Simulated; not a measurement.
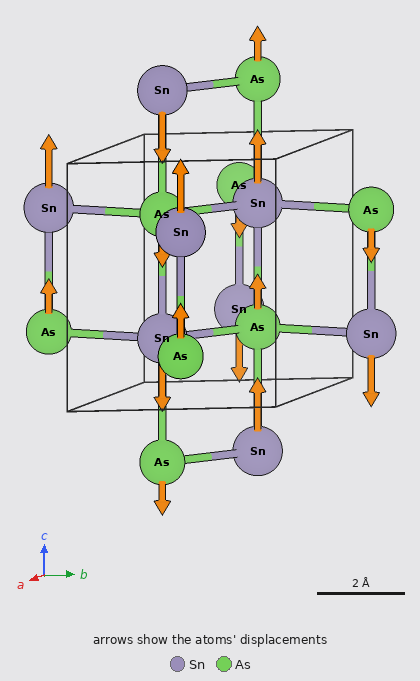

The lowest optical mode of solid SnAs (a generated structure), space group P6₃/mmc (No. 194), at the zone centre. The orange arrows are the displacements of the atoms (eigenvector over the root of the mass), of arbitrary overall length and sign. Style: ball-and-stick. Shown: the cell of the calculation, slightly off an axis.

The calculation used an electronic-structure code, DFT PBE, scalar-relativistic, plane waves, PAW. (plane-wave cutoff 420 eV; k-point mesh 12 × 12 × 8; occupations fermi dirac; smearing width 0.15 eV; no spin polarisation)

The frequencies depend somewhat on the k-mesh and the smearing.

Q: Is the structure stable against all modes at this point?

A: Yes: this softest mode has a real frequency, and so have all others here. That speaks for this wave vector alone: the rest of the zone isn't judged here. This is the B₁g mode at 54 cm⁻¹, the lowest optical level, silent by symmetry (neither infrared- nor Raman-active). All motion is along c; atoms of one kind move against one another, with no net shift of any sublattice; it mainly bends the As–Sn bonds; the kinetic energy is shared as Sn 79 %, As 21 %.
